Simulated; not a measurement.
# Density-of-states calculation of ScCu (part 1 of 2)

The run: density-of-states calculation of ScCu (P1, 12 atoms in the cell). Method and program: DFT PBE, scalar-relativistic, plane waves, PAW, no spin polarisation.

The structure was built on a prototype by a generator; it need not be a known phase. It belongs to a series of runs on one base structure; here: elements placed on the hcp lattice with unlike neighbours, relaxed in part. Figures and captions count atoms from 1; the log counts them from 0 in places.

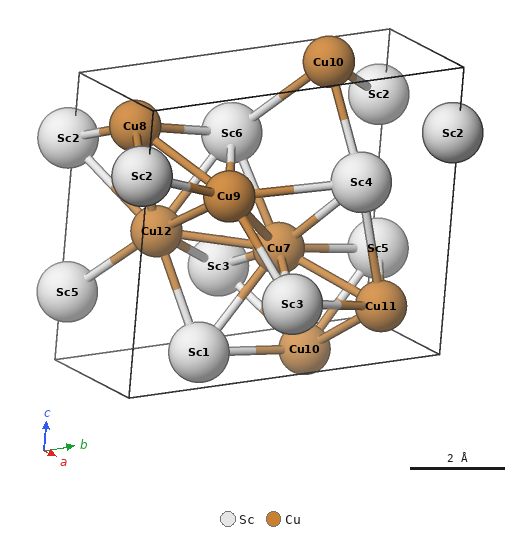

The structure as given in the input (ball-and-stick view of the reduced cell, seen slightly off an axis; atoms are numbered from 1 in the order of the input). An atom can appear more than once, as a periodic image.

Key numbers

| quantity | value |
| --- | --- |
| outcome | converged |
| space group (tolerance 0.01 Å) | P1 (1) |
| electrons treated | 180 |
| free energy | −52567.9309 eV |
| Fermi energy | 11.952 eV |
| gap on the k-point mesh | none (metallic) |
| pressure | −0.12 GPa |
| largest force (length of the vector) | 0.088 eV/Å |
| hardware | 4 threads of Intel Xeon @ 2.50GHz (Skylake/Cascade Lake), 192 GiB of memory available, shared host |
| wall time | 2 min (CPU time 7.7 min) |
| peak memory | 1.9 GiB |

Input
```yaml
crystal:
  lattice:
    - [4.219277, 2.998475, -0.001952]
    - [-0.015409, 6.004977, 4.273909]
    - [4.239463, -3.017335, 4.28086]
  atoms:
    - { symbol: Sc, position: [0.1035296017, 0.3226668326, 0.9461300729] }
    - { symbol: Sc, position: [0.0509925696, 0.9923511327, 0.2321405156] }
    - { symbol: Sc, position: [0.5257613076, 0.5173265269, 0.7571360961] }
    - { symbol: Sc, position: [0.6216022743, 0.8043890841, 0.4275059563] }
    - { symbol: Sc, position: [0.9125213382, 0.9992906772, 0.7516751357] }
    - { symbol: Sc, position: [0.4010274182, 0.4840693096, 0.267470287] }
    - { symbol: Cu, position: [0.0148883231, 0.6015154587, 0.6509798674] }
    - { symbol: Cu, position: [0.5161879681, 0.1001855182, 0.1496741411] }
    - { symbol: Cu, position: [0.9772283618, 0.3549444003, 0.395987077] }
    - { symbol: Cu, position: [0.9340509162, 0.7240562108, 0.0264678555] }
    - { symbol: Cu, position: [0.4779482351, 0.8877694026, 0.8629784198] }
    - { symbol: Cu, position: [0.4538382094, 0.2110471982, 0.53970787] }
basis:
  ecutwfc: 420
kpoints:
  mp_grid: { grid: [6, 6, 6] }
hamiltonian:
  xc: pbe
scf:
  occupations: { method: gaussian, width: 0.1 }
  n_extra_bands: 8
output:
  forces: true
  stress: true
  eigenvalues: true
  populations: true
  dos:
    method: { smearing: { sigma: 0.1, scheme: gaussian } }
    projected: true
    de: 0.02
  write_density: true
  write_potential: true
  elf: true
  volumetric_format: npy
```

Run as:
```bash
dft run input.yaml --threads 4 --pin off --max-ram 9216MiB --backend cpu --events-out ev --progress --plain --runs-dir out
```

The program's output
```
scf.n_extra_bands = 8 over 90 filled bands (N_el = 180.0): the run solves 98 bands
Engine: dft, x86_64-unknown-linux-gnu
Pseudopotentials: kind: paw
Pseudopotential: Sc, paw, valence charge 11, recommended cutoff 420 eV (normal), Sc.paw
Pseudopotential: Cu, paw, valence charge 19, recommended cutoff 420 eV (normal), Cu.paw
Functional definition: PBE
  parameter kappa = 0.804
  parameter beta = 0.06672455060314922
  exchange = pbe_x(kappa = kappa, mu = beta*pi^2/3)
  correlation = pbe_c(beta = beta)
Crystal: 12 atoms, lattice volume = 217.451 Å³
Basis set: ecut = 420 eV, 4257 PW (Γ), exchange–correlation on 72×100×96 points (8 copies of the dense FFT grid, shifted against one another)
Bands: 98, of which v1, the nominal top of the filled ones, is band 90 counted from 1 (89 counted from 0)
Symmetry: 1 space group operations
Space group: P1 (ITA 1), of the structure as read, at distance tolerance 6.0e-5 Å
k-points: 112 of 216 (time reversal used)
Non-local potential: Sc, projectors of the file, l = 0: 3, l = 1: 2, l = 2: 3, l = 3: 1
Non-local potential: Cu, projectors of the file, l = 0: 3, l = 1: 2, l = 2: 3, l = 3: 1
PAW form: soft (Blöchl's): semilocal exchange-correlation on the pseudo side does not see the compensation charge
PAW one-centre angular grid: Sc, 590 points (default); XC on 64 Gauss nodes
PAW one-centre angular grid: Cu, 590 points (default); XC on 64 Gauss nodes
Initial density: superposition of atomic densities (neutral atoms: chi_scale 0, normalization atom), corrected by the library's trained network
Initial wavefunctions: pseudopotential atomic-orbital guess
Functional: x = pbe(κ = 0.804, μ = 0.2195149727645171), c = pbe(β = 0.06672455060314922)
SCF iter   1: F=—  HF=-52567.936815 eV  |F-HF|=—  |Δ(HF+E_count)|=         —  Δρ=3.81e-3  dr2=4.50e-2  ethr=1.77e-3  ⟨swp⟩=5.1  Hψ=36229  notcnv=0
preconditioner: auto → Kerker (q_TF=auto, 2.644 Å⁻¹)  [metal: Δε(μ)=0.010 eV  Ē_g=3.643 eV  σ=0.100 eV  W_gap=0.06  n_scr=66 (ndim 8)  ℏωp=23.1 eV  f_vac=0.000  D(μ)=9.27/eV (n_scr^D=78)]
SCF iter   2: F=—  HF=-52567.933976 eV  |F-HF|=—  |Δ(HF+E_count)|=   2.84e-3  Δρ=2.77e-3  dr2=1.73e-2  ethr=2.50e-5  ⟨swp⟩=2.0  Hψ=20417  notcnv=0
SCF iter   3: F=—  HF=-52567.933454 eV  |F-HF|=—  |Δ(HF+E_count)|=   5.22e-4  Δρ=3.02e-3  dr2=1.57e-2  ethr=9.58e-6  ⟨swp⟩=2.0  Hψ=20547  notcnv=0
SCF iter   4: F=—  HF=-52567.931306 eV  |F-HF|=—  |Δ(HF+E_count)|=   2.15e-3  Δρ=7.48e-4  dr2=1.43e-3  ethr=8.72e-6  ⟨swp⟩=2.0  Hψ=14874  notcnv=0
SCF iter   5: F=—  HF=-52567.931170 eV  |F-HF|=—  |Δ(HF+E_count)|=   1.37e-4  Δρ=4.67e-4  dr2=3.99e-4  ethr=7.95e-7  ⟨swp⟩=2.0  Hψ=15640  notcnv=0
SCF iter   6: F=—  HF=-52567.931134 eV  |F-HF|=—  |Δ(HF+E_count)|=   3.53e-5  Δρ=3.22e-4  dr2=1.74e-4  ethr=2.22e-7  ⟨swp⟩=2.0  Hψ=20316  notcnv=0
SCF iter   7: F=—  HF=-52567.931112 eV  |F-HF|=—  |Δ(HF+E_count)|=   2.23e-5  Δρ=1.10e-4  dr2=2.42e-5  ethr=9.68e-8  ⟨swp⟩=2.0  Hψ=14235  notcnv=0
SCF iter   8: F=—  HF=-52567.930938 eV  |F-HF|=—  |Δ(HF+E_count)|=   1.74e-4  Δρ=4.65e-5  dr2=3.93e-6  ethr=1.34e-8  ⟨swp⟩=2.0  Hψ=15371  notcnv=0
SCF iter   9: F=—  HF=-52567.930938 eV  |F-HF|=—  |Δ(HF+E_count)|=   4.41e-7  Δρ=6.02e-5  dr2=5.55e-6  ethr=2.18e-9  ⟨swp⟩=2.0  Hψ=20447  notcnv=0
SCF iter  10: F=—  HF=-52567.930937 eV  |F-HF|=—  |Δ(HF+E_count)|=   6.40e-7  Δρ=1.88e-5  dr2=6.76e-7  ethr=2.18e-9  ⟨swp⟩=2.0  Hψ=14673  notcnv=0
SCF iter  11: F=-52567.930937 eV  HF=-52567.930937 eV  |F-HF|=2.84e-8  |Δ(HF+E_count)|=   7.57e-8  Δρ=6.14e-6  dr2=6.09e-8  ethr=5.56e-11  ⟨swp⟩=8.4  Hψ=75918  notcnv=0
SCF 1 converged in 11 iterations: F = -52567.930937 eV  dr2 = 6.09e-8
  greatest PAW one-centre occupation: 1.000 electrons in one spin orbital (limit 2), on the Cu atom at site 8 (counted from 0), in its partial waves of l = 0
```

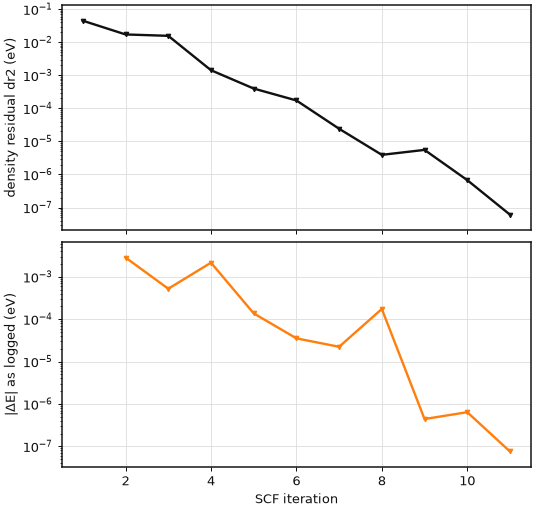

Convergence of the self-consistent field: density residual dr2 and size of the energy change against the SCF iteration. The residual falls almost steadily, with no more than small rises.

```
SCF converged after 11 iterations
Free energy (F): -52567.930937 eV
Harris-Foulkes:  -52567.930937 eV  (|F-HF|=2.84e-8)
Internal energy: -52567.883766 eV  (E = F + TS)
E sigma→0 (E₀):  -52567.907352 eV
Entropy (-TS):   -0.047171 eV (-3.931 meV/atom)
Fermi energy:    11.951649 eV
--- Per-component energies (eV) ---
  E_band       = -3616.675627
  E_kinetic    = 3362.624400
  E_local      = -37096.825436  (includes V_loc(G=0)·N_el)
  E_nonlocal   = 2801.814525
  E_hartree    = 16073.739021
  E_xc         = -1165.733812
  E_vxc        = -1471.338414  (∫ρ·V_xc dr)
  E_paw        = -15684.099931  (= ΣΔE_a)
  E_vpaw       = -3360.459079  (= ΣTr[D̂ρ^β])
  E_aug_tail   = 0.001691  (compensation charges beyond the density's cutoff)
  E_ewald      = -20859.404226
  E_smearing   = -0.047171  (= −TS)
  E_closure    = 0.000000  (closes the sum)
  Σ components = -52567.930937   (vs F -52567.930937, Δ=0.00e0)
--- Forces (eV/Å), atoms counted from 1 ---
  atom   1  Sc     0.01134517    -0.00835880     0.01452823
  atom   2  Sc     0.00217412    -0.00573963     0.02036694
  atom   3  Sc     0.01014549    -0.00305408     0.02880257
  atom   4  Sc     0.02700237    -0.01004860    -0.00034722
  atom   5  Sc     0.00987143     0.08632659    -0.01053290
  atom   6  Sc     0.01152926     0.04289737    -0.02030062
  atom   7  Cu    -0.00689764    -0.04570970    -0.00684817
  atom   8  Cu     0.00101086    -0.04023578    -0.01130046
  atom   9  Cu     0.00690569    -0.01098094    -0.01087704
  atom  10  Cu    -0.04088956    -0.02920569     0.00461943
  atom  11  Cu    -0.01445556     0.04948868    -0.00830808
  atom  12  Cu    -0.01772633    -0.02540892     0.00019857
  max |Σ_I F_I| component: 2.95e-5 eV/Å
--- Stress (GPa, compression-positive) ---
       -0.469324      -0.003153      -0.019990
       -0.003153       0.233342       0.090448
       -0.019990       0.090448      -0.119727
  P = ⅓ Tr σ = -0.1186 GPa (-1.186 kbar)
--- Band table (eV; the first three rows and the last of 112) ---
  k-point 0: bands = ["-101.2248", "-101.2244", "-101.1752", "-101.1703", "-101.0742", "-101.0415", "-58.6248", "-58.6227", "-58.5840", "-58.5781", "-58.5621", "-58.5600", "-58.5498", "-58.5493", "-58.5353", "-58.5311", "-58.4813", "-58.4652", "-58.4576", "-58.4464", "-58.4268", "-58.4141", "-58.3876", "-58.3508", "-37.9080", "-37.8405", "-37.7277", "-37.7164", "-37.6991", "-37.6874", "-16.5909", "-16.5470", "-16.5334", "-16.5273", "-16.4903", "-16.4722", "-16.4370", "-16.4194", "-16.4038", "-16.3488", "-16.3440", "-16.3237", "-16.3124", "-16.3113", "-16.3031", "-16.2962", "-16.2764", "-16.2180", "4.7551", "7.2855", "7.3150", "7.6472", "7.7231", "8.0176", "8.0421", "8.0612", "8.0771", "8.1021", "8.1364", "8.1967", "8.3727", "8.4327", "8.4541", "8.5133", "8.5290", "8.6495", "8.6944", "8.7005", "8.7353", "8.7703", "8.7732", "8.9287", "8.9396", "8.9771", "8.9810", "9.0317", "9.0672", "9.1127", "9.1334", "9.2528", "9.4074", "9.7481", "10.1837", "10.2256", "10.3143", "10.4468", "11.4923", "11.6170", "11.7046", "12.0274", "12.0744", "12.0934", "12.1536", "12.3281", "12.5154", "12.7546", "12.8808", "13.1096"]
  k-point 1: bands = ["-101.2248", "-101.2244", "-101.1752", "-101.1703", "-101.0742", "-101.0415", "-58.6247", "-58.6228", "-58.5840", "-58.5781", "-58.5621", "-58.5600", "-58.5498", "-58.5492", "-58.5355", "-58.5309", "-58.4813", "-58.4652", "-58.4576", "-58.4464", "-58.4268", "-58.4141", "-58.3876", "-58.3508", "-37.9080", "-37.8404", "-37.7273", "-37.7177", "-37.6979", "-37.6879", "-16.5901", "-16.5450", "-16.5319", "-16.5245", "-16.4907", "-16.4696", "-16.4357", "-16.4192", "-16.4041", "-16.3633", "-16.3428", "-16.3248", "-16.3127", "-16.3065", "-16.3039", "-16.2969", "-16.2726", "-16.2212", "4.8614", "6.8305", "7.5977", "7.6603", "7.7314", "7.9797", "8.0184", "8.0559", "8.0849", "8.0975", "8.1881", "8.2038", "8.3406", "8.3934", "8.4786", "8.4992", "8.5822", "8.6261", "8.6629", "8.7025", "8.7207", "8.7633", "8.7810", "8.9124", "8.9274", "8.9579", "9.0079", "9.0348", "9.0919", "9.1188", "9.1553", "9.2697", "9.4208", "9.6873", "10.0553", "10.3231", "10.4907", "10.5345", "11.4044", "11.5790", "11.6671", "11.8974", "11.9793", "12.1619", "12.3057", "12.4125", "12.5229", "12.6921", "12.8087", "12.9907"]
```
